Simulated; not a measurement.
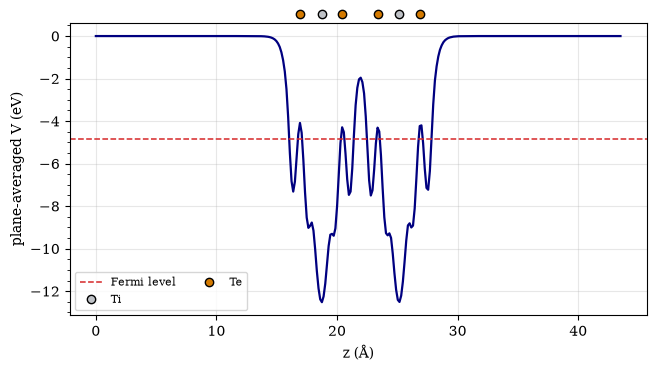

*TiTe2. Plane average of the electrostatic potential energy of an electron across the slab. Circles mark the heights of the atoms.*

A structure generated by program, which may or may not match a known phase; computed without spin polarisation.

The calculation used DFT PBE+D3(BJ), scalar-relativistic, plane waves, PAW.

```xyz
6
Lattice="3.6851 0.0000 0.0000 -1.8425 3.1914 0.0000 0.0000 0.0000 43.6411" Properties=species:S:1:pos:R:3 pbc="T T T"
Ti    0.0000    0.0000    8.7797
Ti    0.0000    0.0000   15.2203
Te    1.8425    1.0638   10.5136
Te    0.0000    2.1276    7.0131
Te    0.0000    2.1276   13.4864
Te    1.8425    1.0638   16.9868
```

Question: What is the work function?

Answer: The potential is flat in the vacuum, 4.82 eV above the Fermi level; this is the work function, the same on both faces.

Question: What are the slab's thickness and the vacuum gap?

Answer: The outermost nuclei are 10.0 Å apart, in 6 atomic planes; the rest of the cell's height, 33.7 Å, is vacuum.

Cost: a run of the PBE+D3(BJ) single point behind this (6 atoms in its input) took 50 s (wall time) on 4 threads of Intel Xeon Platinum 8259CL (Skylake/Cascade Lake), with a peak memory of 1.5 GiB. The host was shared, and the program was a development build.
